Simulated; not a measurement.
# GW calculation, with input and output: AlP

AlP (P6₃mc, 4 atoms in the cell), computed with G0W0 on LDA, plane waves, PAW, no spin polarisation.

The structure was built on a prototype by a generator. The geometry comes from this level: r2SCAN. It belongs to a series of runs on one base structure; here: starting point.

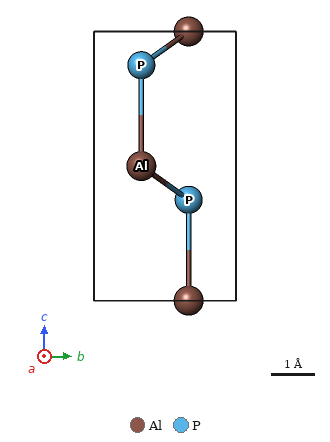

The input geometry (ball-and-stick view of the cell of the calculation, along the a axis). Near neighbours in the crystal (not all of them lie inside the picture): Al has 4 P at 2.37 to 2.38 Å; P has 4 Al at 2.37 to 2.38 Å.

### Input file
```yaml
crystal:
  lattice:
    - [3.8665674774, 0.0, 0.0]
    - [-1.9332837387, 3.3485456609, 0.0]
    - [0.0, 0.0, 6.3521130712]
  atoms:
    - { symbol: Al, position: [0.3333333333, 0.6666666667, 0.0001639888] }
    - { symbol: Al, position: [0.6666666667, 0.3333333333, 0.5001639888] }
    - { symbol: P, position: [0.3333333333, 0.6666666667, 0.3748360112] }
    - { symbol: P, position: [0.6666666667, 0.3333333333, 0.8748360112] }
kpoints:
  mp_grid: { grid: [6, 6, 2] }
hamiltonian:
  xc: lda
scf:
  occupations: { method: fixed }
gw:
  n_empty_bands: 309
  ecut_chi: 140
  qp_bands: [v2, c2]
  qp_kpoints: band_edges
  screening: { model: contour_deformation }
```

Launch command:
```bash
dft run input.yaml --threads 2 --pin off --max-ram 3686MiB --backend cpu --events-out ev --progress --plain --runs-dir out
```

### Output
```
Engine: dft, x86_64-unknown-linux-gnu
Pseudopotentials: kind: paw
Pseudopotential: Al, paw, valence charge 3, recommended cutoff 420 eV (normal), Al.paw
Pseudopotential: P, paw, valence charge 5, recommended cutoff 420 eV (normal), P.paw
Functional definition: SPW92
  exchange = slater_x
  correlation = pw_c
Crystal: 4 atoms, lattice volume = 82.243 Å³
Basis set: ecut = 420 eV, 1641 PW (Γ)
Bands: 12, of which v1, the nominal top of the filled ones, is band 8 counted from 1 (7 counted from 0)
Symmetry: 12 space group operations
Space group: P63mc (ITA 186), of the structure as read, at distance tolerance 4.3e-5 Å
k-points: 14 of 72
Non-local potential: Al, projectors of the file, l = 0: 2, l = 1: 2, l = 2: 1
Non-local potential: P, projectors of the file, l = 0: 2, l = 1: 2, l = 2: 2
PAW form: soft (Blöchl's): semilocal exchange-correlation on the pseudo side does not see the compensation charge
PAW frozen core: Al, regenerated for the run's functional, and the local potential with it (the file was generated under x = pbe(κ = 0.804, μ = 0.2195149727645171), c = pbe(β = 0.06672455060314922))
PAW frozen core: P, regenerated for the run's functional, and the local potential with it (the file was generated under x = pbe(κ = 0.804, μ = 0.2195149727645171), c = pbe(β = 0.06672455060314922))
PAW one-centre angular grid: Al, 110 points (default); XC on 64 Gauss nodes
PAW one-centre angular grid: P, 110 points (default); XC on 64 Gauss nodes
Initial density: superposition of atomic densities (neutral atoms: chi_scale 0, normalization atom), corrected by the library's trained network
Initial wavefunctions: pseudopotential atomic-orbital guess
Functional: x = slater, c = lda
SCF iter   1: F=—  HF=-2480.059301 eV  |F-HF|=—  |Δ(HF+E_count)|=         —  Δρ=4.13e-3  dr2=1.42e-2  ethr=1.77e-3  ⟨swp⟩=5.4  Hψ=1064  notcnv=0  defer=25
preconditioner: auto → none  [insulator: Δε(μ)=1.774 eV  Ē_g=8.342 eV  n_scr=10 (ndim 8)  ℏωp=16.4 eV  f_vac=0.000  ε∞_Penn≈4.9]
SCF iter   2: F=—  HF=-2480.055017 eV  |F-HF|=—  |Δ(HF+E_count)|=   4.28e-3  Δρ=1.86e-3  dr2=1.68e-3  ethr=8.89e-5  ⟨swp⟩=2.5  Hψ=381  notcnv=0  defer=27
SCF iter   3: F=—  HF=-2480.054691 eV  |F-HF|=—  |Δ(HF+E_count)|=   3.25e-4  Δρ=5.11e-4  dr2=1.80e-4  ethr=1.05e-5  ⟨swp⟩=2.9  Hψ=306  notcnv=0  defer=28
SCF iter   4: F=—  HF=-2480.054660 eV  |F-HF|=—  |Δ(HF+E_count)|=   3.07e-5  Δρ=3.21e-5  dr2=6.04e-7  ethr=1.12e-6  ⟨swp⟩=2.1  Hψ=252  notcnv=0  defer=22
iter 5 did not close the SCF: its close was put off for the readings that it lacked (scf_convergence_deferred on its scf_iter line)
SCF iter   5: F=-2480.054661 eV  HF=-2480.054661 eV  |F-HF|=8.87e-9  |Δ(HF+E_count)|=   1.48e-7  Δρ=7.72e-6  dr2=3.04e-8  ethr=3.77e-9  ⟨swp⟩=2.6  Hψ=317  notcnv=0  defer=22
SCF iter   6: F=-2480.054661 eV  HF=-2480.054661 eV  |F-HF|=3.87e-10  |Δ(HF+E_count)|=   1.52e-9  Δρ=1.42e-6  dr2=1.19e-9  ethr=1.90e-10  ⟨swp⟩=5.6  Hψ=1046  notcnv=0
SCF 1 converged in 6 iterations: F = -2480.054661 eV  dr2 = 1.19e-9
  greatest PAW one-centre occupation: 0.777 electrons in one spin orbital (limit 2), on the P atom at site 3 (counted from 0), in its partial waves of l = 0
```

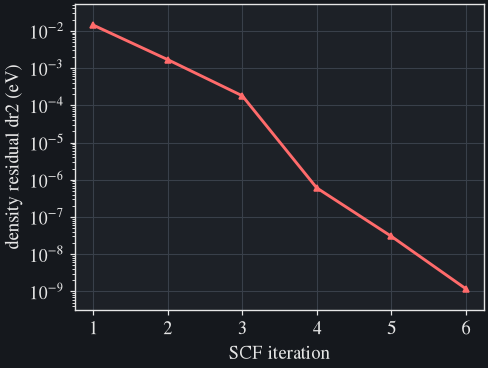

Convergence of the self-consistent field: density residual dr2 against the SCF iteration. The residual falls at every step.

```
NSCF: frozen V_eff on 14 k-points
G₀W₀ screening: q 1/14
G₀W₀ screening: q 2/14 (q-point 11)
G₀W₀ screening: q 3/14 (q-point 12)
G₀W₀ screening: q 4/14 (q-point 3)
G₀W₀ screening: q 5/14 (q-point 4)
G₀W₀ screening: q 6/14 (q-point 5)
G₀W₀ screening: q 7/14 (q-point 6)
G₀W₀ screening: q 8/14 (q-point 9)
G₀W₀ screening: q 9/14 (q-point 10)
G₀W₀ screening: q 10/14 (q-point 7)
G₀W₀ screening: q 11/14 (q-point 8)
G₀W₀ screening: q 12/14 (q-point 13)
G₀W₀ screening: q 13/14 (q-point 14)
G₀W₀ screening: q 14/14 (q-point 2)
G₀W₀ self-energy: k 1/12
G₀W₀ self-energy: k 2/12
G₀W₀ self-energy: k 3/12
G₀W₀ self-energy: k 4/12
G₀W₀ self-energy: k 5/12
G₀W₀ self-energy: k 6/12
G₀W₀ self-energy: k 7/12
G₀W₀ self-energy: k 8/12
G₀W₀ self-energy: k 9/12
G₀W₀ self-energy: k 10/12
G₀W₀ self-energy: k 11/12
G₀W₀ self-energy: k 12/12
SCF converged after 6 iterations
Free energy (F): -2480.054661 eV
Harris-Foulkes:  -2480.054661 eV  (|F-HF|=3.87e-10)
Internal energy: -2480.054661 eV  (E = F + TS)
E sigma→0 (E₀):  -2480.054661 eV
Fermi energy:    4.869725 eV
--- Per-component energies (eV) ---
  E_band       = 5.286419
  E_kinetic    = 187.513555
  E_local      = -170.974564  (includes V_loc(G=0)·N_el)
  E_nonlocal   = 92.985143
  E_hartree    = 50.556696
  E_xc         = -201.182774
  E_vxc        = -180.530570  (∫ρ·V_xc dr)
  E_paw        = -1966.988421  (= ΣΔE_a)
  E_vpaw       = -24.820442  (= ΣTr[D̂ρ^β])
  E_aug_tail   = -0.000001  (compensation charges beyond the density's cutoff)
  E_ewald      = -472.310430
  E_core_change = 0.346136  (= ΣΔE_core)
  E_smearing   = -0.000000  (= −TS)
  E_closure    = -0.000000  (closes the sum)
  Σ components = -2480.054661   (vs F -2480.054661, Δ=0.00e0)
--- Band table (eV; the first three rows and the last of 14) ---
  k-point 0: bands = ["-6.6943", "-5.0266", "-0.7804", "3.9449", "3.9449", "4.7452", "4.8697", "4.8697", "7.1254", "7.9006", "9.0178", "9.0178"]
  k-point 1: bands = ["-6.0413", "-6.0413", "1.5507", "1.5507", "4.3609", "4.3609", "4.3609", "4.3609", "7.9426", "7.9426", "9.5348", "9.5348"]
  k-point 2: bands = ["-6.4258", "-4.8292", "-0.5503", "2.4203", "3.4168", "3.5191", "4.4896", "4.6444", "7.7725", "8.6834", "9.3228", "9.5706"]
  k-point 13: bands = ["-4.4951", "-4.4951", "-0.4123", "-0.4123", "1.3970", "1.3970", "3.6281", "3.6281", "7.8408", "7.8408", "9.4469", "9.4469"]
--- G₀W₀: contour deformation, 6 samples at zero and on the imaginary axis and 1 off it, 72 q-points, 309 empty bands' worth ---
  eigenvalues of the whole cell's RPA ε∞ on this k-mesh (on a slab, of 1 + 4πα/V) = 7.8312, 8.6315, 8.6315; static W/v taken at q = 0 is 0.122066
  bands read: the sum over 317 bands ends inside a degenerate multiplet in 8 slots, whose members it reads at an even weight; the widest, k=1: bands 315 to 318 (counted from 1) at 3/4 each
  gw.qp_kpoints: band_edges: 12 of 14 stored k-points solved, in 1 pass; an edge of the gap read off the rows below is read off those points alone
    valence top: of the k-points left out ik 8 came nearest to being solved in a further pass, in band 8 (counted from 1, as in the quasiparticle table): it holds the edge there only if its correction is more favourable than any solved in that band by at least 0.893 eV; those differ by 0.076 eV
    conduction bottom: of the k-points left out ik 9 came nearest to being solved in a further pass, in band 9 (counted from 1, as in the quasiparticle table): it holds the edge there only if its correction is more favourable than any solved in that band by at least 1.664 eV; those differ by 0.203 eV
    ik  band        ε_KS         Σx   Σc(E_QP)       V_xc       Z   E_QP_lin       E_QP  E_QP is
     0     7      4.8697   -15.8133     1.2135   -14.0619  0.7586     4.3289     4.3319  root
     0     8      4.8697   -15.8133     1.2135   -14.0619  0.7586     4.3289     4.3319  root
     0     9      7.1254    -7.5565    -3.9477   -11.9590  0.7792     7.5823     7.5802  root
     0    10      7.9006    -8.7038    -4.2993   -13.5220  0.7722     8.4228     8.4195  root
     1     7      4.3609   -15.7576     1.4011   -13.7929  0.7558     3.7937     3.7973  root
     1     8      4.3609   -15.7576     1.4011   -13.7929  0.7558     3.7937     3.7973  root
     1     9      7.9426    -7.4152    -4.1800   -12.0785  0.7748     8.4286     8.4258  root
     1    10      7.9426    -7.4152    -4.1800   -12.0785  0.7748     8.4286     8.4258  root
     2     7      4.4896   -15.7142     1.3627   -13.8041  0.7552     3.9388     3.9422  root
     2     8      4.6444   -15.8332     1.3111   -13.9733  0.7570     4.0922     4.0955  root
     2     9      7.7725    -6.7625    -4.0692   -11.2492  0.7760     8.1921     8.1900  root
     2    10      8.6834    -8.1275    -4.4637   -13.0983  0.7646     9.1939     9.1904  root
     3     7      4.0027   -15.5995     1.5132   -13.5143  0.7532     3.4266     3.4307  root
     3     8      4.0027   -15.5995     1.5132   -13.5143  0.7532     3.4266     3.4307  root
     3     9      8.2762    -6.4002    -4.2316   -11.0552  0.7732     8.7019     8.6996  root
     3    10      8.2762    -6.4002    -4.2316   -11.0552  0.7732     8.7019     8.6996  root
     4     7      3.6201   -15.1407     1.5591   -13.0295  0.7505     3.0639     3.0681  root
     4     8      4.2090   -15.8281     1.5016   -13.7567  0.7536     3.6352     3.6391  root
     4     9      7.0152    -6.1231    -3.8539   -10.3336  0.7832     7.3733     7.3719  root
     4    10      8.5049    -6.1836    -4.2861   -10.8577  0.7729     8.8949     8.8929  root
     5     7      3.4585   -15.5451     1.7349   -13.2173  0.7480     2.8605     2.8656  root
     5     8      3.4585   -15.5451     1.7349   -13.2173  0.7480     2.8605     2.8656  root
     5     9      7.3611    -6.2525    -3.9596   -10.5777  0.7807     7.7281     7.7267  root
     5    10      7.3611    -6.2525    -3.9596   -10.5777  0.7807     7.7281     7.7267  root
     6     7      2.8049   -14.5895     1.7904   -12.2388  0.7434     2.2397     2.2446  root
     6     8      4.0164   -15.8416     1.5866   -13.6753  0.7520     3.4325     3.4367  root
     6     9      6.6768    -5.9334    -3.7820   -10.0581  0.7857     7.0206     7.0195  root
     6    10      8.1251    -6.2309    -4.1321   -10.7036  0.7751     8.4672     8.4657  root
     7     7      3.2373   -15.5570     1.8300   -13.1250  0.7456     2.6298     2.6352  root
     7     8      3.2373   -15.5570     1.8300   -13.1250  0.7456     2.6298     2.6352  root
     7     9      7.0303    -6.3770    -3.8765   -10.6019  0.7821     7.3799     7.3787  root
     7    10      7.0303    -6.3770    -3.8765   -10.6019  0.7821     7.3799     7.3787  root
    10     7      3.0183   -15.0217     1.7920   -12.6567  0.7439     2.4404     2.4452  root
    10     8      3.2083   -15.3705     1.8359   -12.9484  0.7446     2.6169     2.6221  root
    10     9      7.6495    -5.2794    -4.0119    -9.5879  0.7806     7.9471     7.9461  root
    10    10      8.3898    -6.2794    -4.2209   -10.8657  0.7715     8.7569     8.7552  root
    11     7      3.4263   -15.6001     1.7621   -13.2557  0.7468     2.8390     2.8440  root
    11     8      3.4263   -15.6001     1.7621   -13.2557  0.7468     2.8390     2.8440  root
    11     9      7.7458    -6.5193    -4.0799   -10.9767  0.7762     8.1250     8.1233  root
    11    10      7.7458    -6.5193    -4.0799   -10.9767  0.7762     8.1250     8.1233  root
    12     7      2.2531   -15.0880     2.1633   -12.3315  0.7319     1.6530     1.6600  root
    12     8      2.4191   -15.2165     2.2175   -12.3850  0.7331     1.7981     1.8050  root
    12     9      6.9644    -4.8580    -3.8608    -8.9987  0.7867     7.2451     7.2442  root
    12    10     10.8548    -7.5399    -5.1948   -13.2588  0.7305    11.3853    11.3788  root
    13     7      3.6281   -15.8213     1.7307   -13.5031  0.7479     3.0357     3.0405  root
    13     8      3.6281   -15.8213     1.7307   -13.5031  0.7479     3.0357     3.0405  root
    13     9      7.8408    -6.4042    -4.1872   -11.0167  0.7758     8.2683     8.2661  root
    13    10      7.8408    -6.4042    -4.1872   -11.0167  0.7758     8.2683     8.2661  root
```

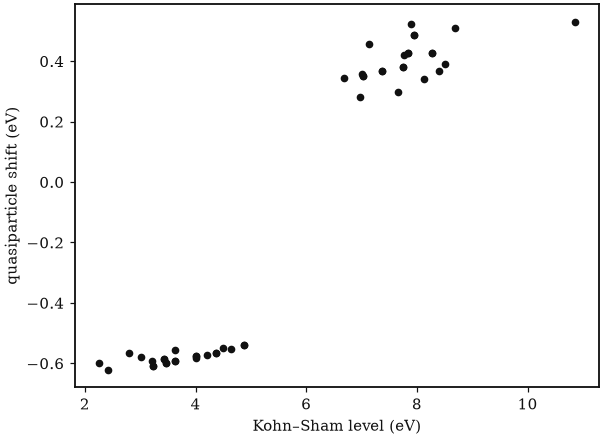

Quasiparticle corrections (linearised) against the Kohn–Sham levels, for the bands and k-points computed. On this mesh the gap goes from 1.81 to 2.69 eV.

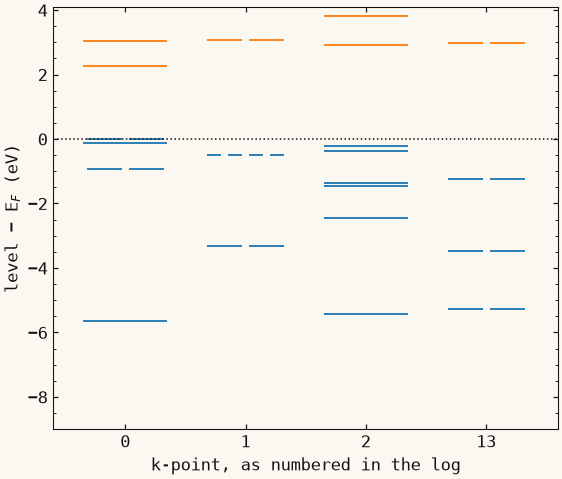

Kohn–Sham levels near the Fermi level (dotted) at the few k-points that the log prints; levels within 0.02 eV of each other stand side by side. Among these points the highest filled and lowest empty levels are 2.26 eV apart; the gap on the full mesh, 1.81 eV, has an edge at a point that isn't printed.

### Summary

| quantity | value |
| --- | --- |
| outcome | converged |
| space group (tolerance 0.01 Å) | P6₃mc (186) |
| electrons treated | 16 |
| free energy | −2480.0547 eV |
| Fermi energy | 4.870 eV |
| gap on the k-point mesh | 1.81 eV |
| quasiparticle gap on the mesh | 2.69 eV |
| hardware | 2 threads of Intel Xeon (Sapphire Rapids), 16 GiB of memory available, shared host |
| wall time | 1.8 min (CPU time 3.6 min) |
| peak memory | 0.94 GiB |

### Remarks

The GW levels are not extrapolated in basis or mesh.
